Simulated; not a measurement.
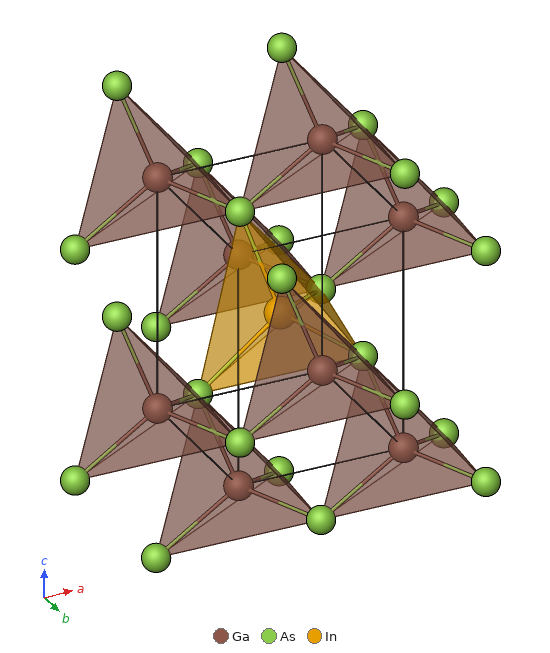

Polyhedral drawing of the structure, looking from a general direction. The parallelepiped is the conventional unit cell. A few atoms beyond the faces are included.

InGaAs2, space group P-4m2 (No. 115), a = 4.16 Å, b = 4.16 Å, c = 5.91 Å, α = 90.00°, β = 90.00°, γ = 90.00°.

Results below were computed with an electronic-structure code, difference of finished runs, DFT, PBE with spin-orbit coupling, plane waves, PAW; the settings were a cutoff energy of 420 eV.

What is the band gap, if any?

Answer. A semiconductor at this level, with a gap of 0.09 eV.

The structure comes from a structure type filled with these elements by a generator (whether the compound takes this form wasn't checked). Earlier steps of the study may have refined or changed the cell and positions. The program was used for an electronic-structure calculation on it.
